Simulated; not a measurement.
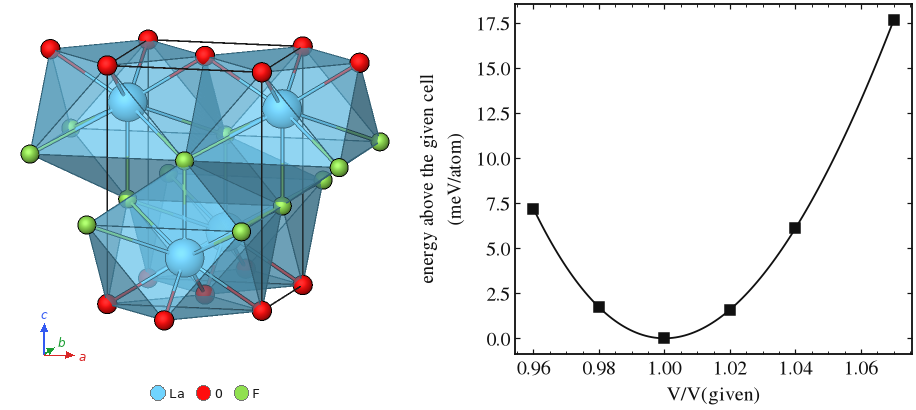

Plotted: energy above the given cell against V/V(given) for LaOF, space group P4/nmm (No. 129) (cell built by us, not taken from a database). The conventional cell is drawn beside the plot.

Structure:
```cif
data_structure
_symmetry_space_group_name_H-M 'P 1'
_symmetry_Int_Tables_number 1
_cell_length_a 3.9816
_cell_length_b 3.9816
_cell_length_c 6.0249
_cell_angle_alpha 90.000
_cell_angle_beta 90.000
_cell_angle_gamma 90.000
_cell_volume 95.51
loop_
_atom_site_label
_atom_site_type_symbol
_atom_site_fract_x
_atom_site_fract_y
_atom_site_fract_z
_atom_site_occupancy
La1 La 0.50000 0.00000 0.20793 1
La2 La 0.00000 0.50000 0.79207 1
O1 O 0.00000 0.00000 0.00000 1
O2 O 0.50000 0.50000 0.00000 1
F1 F 0.50000 0.00000 0.61457 1
F2 F 0.00000 0.50000 0.38543 1
```

Method: plane-wave density functional theory, PAW datasets, Gaussian smearing 0.05 eV: equation of state, the given cell scaled in volume with shape and atoms relaxed at each volume (as far as symmetry leaves them free); third-order Birch-Murnaghan fit. Level: r2SCAN, no spin polarisation.

| setting | value |
| --- | --- |
| PAW set | soft_2 |
| wave cutoff | 500 eV |
| k mesh | 6×6×4 |

V(given) is 15.92 Å³/atom.

From this curve and the settings, what does the calculation give for the pressure and gap on the k mesh at the same points?

The pressure falls from 3.773 GPa at V/V(given) 0.96 to −4.715 GPa at 1.07, and changes sign near 1.00. The gap on the k mesh stays open and runs from 4.606 eV at V/V(given) 0.96 to 4.947 eV at 1.07.

```json
{"V/V(given)": "0.96", "pressure (GPa)": "3.773", "gap on the k mesh (eV)": "4.606"}
{"V/V(given)": "0.98", "pressure (GPa)": "1.770", "gap on the k mesh (eV)": "4.683"}
{"V/V(given)": "1.00", "pressure (GPa)": "0.004", "gap on the k mesh (eV)": "4.753"}
{"V/V(given)": "1.02", "pressure (GPa)": "-1.562", "gap on the k mesh (eV)": "4.816"}
{"V/V(given)": "1.04", "pressure (GPa)": "-2.956", "gap on the k mesh (eV)": "4.872"}
{"V/V(given)": "1.07", "pressure (GPa)": "-4.715", "gap on the k mesh (eV)": "4.947"}
```

Wall times with 6 atoms in the input, where recorded: r2SCAN single point, 25 s; r2SCAN fixed-volume relaxation (5 runs), 28 to 35 s each. They ran on 4 threads of Arm Neoverse V1. Launch command: `dft run input.yaml --threads 4 --pin off --max-ram 8192MiB --backend cpu --events-out ev --progress --plain --runs-dir out`. The times give a sense of scale, and aren't a controlled comparison. The hosts were shared with other jobs. The program was a development build.
